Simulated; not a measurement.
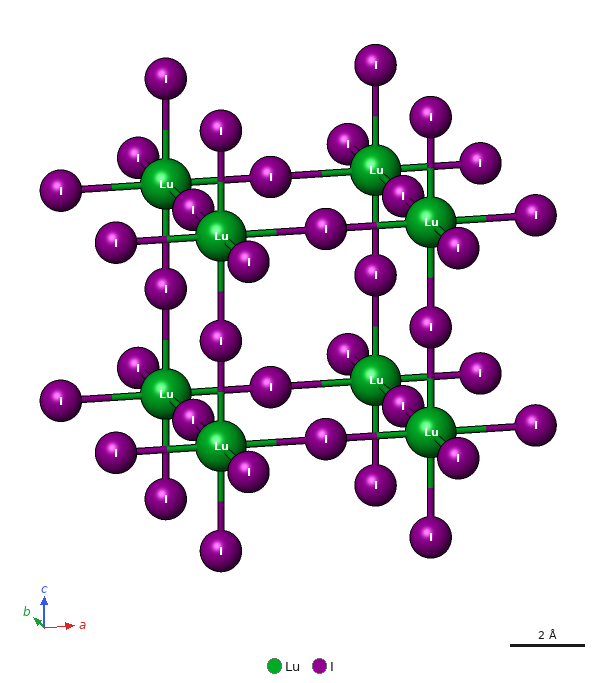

The starting point is solid LuI₃ (built on the ReO3 type). A ball-and-stick model of the cell of the calculation, seen slightly off an axis.

Method: DFT PBE, scalar-relativistic, plane waves, PAW. (plane-wave cutoff 420 eV; k-point mesh 6 × 6 × 6; occupations gaussian; smearing width 0.05 eV; no spin polarisation)

Now this is done to it. All lengths are scaled by +2.3 % (volume +7.0 %), the atoms keeping their fractional coordinates. No relaxation follows.

> Predict the response.

It costs 16.4 meV per atom. The pressure goes from 0.0 to −1.4 GPa. All forces vanish by symmetry. The gap on the k-mesh: 2.29 eV before, 2.20 eV after. Some distances before and after: I–Lu 2.970 → 3.038 Å. The space group stays Pm-3m (No. 221).

The changed structure in the same view:

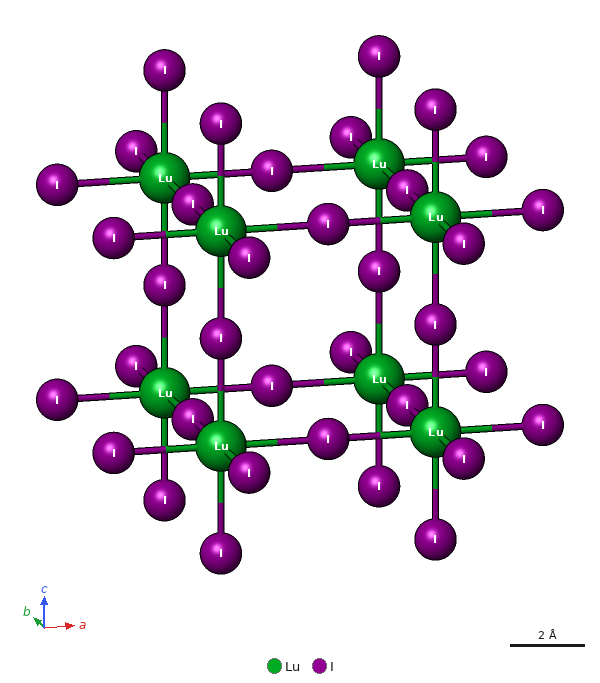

Wall time of the runs with 4 atoms in the input: PBE single point, 9.1 s; PBE elastic-constant run, 75 s. They ran on 2 threads of Arm Neoverse V1. This isn't a like-for-like benchmark. The hosts were shared, and the program was a development build.
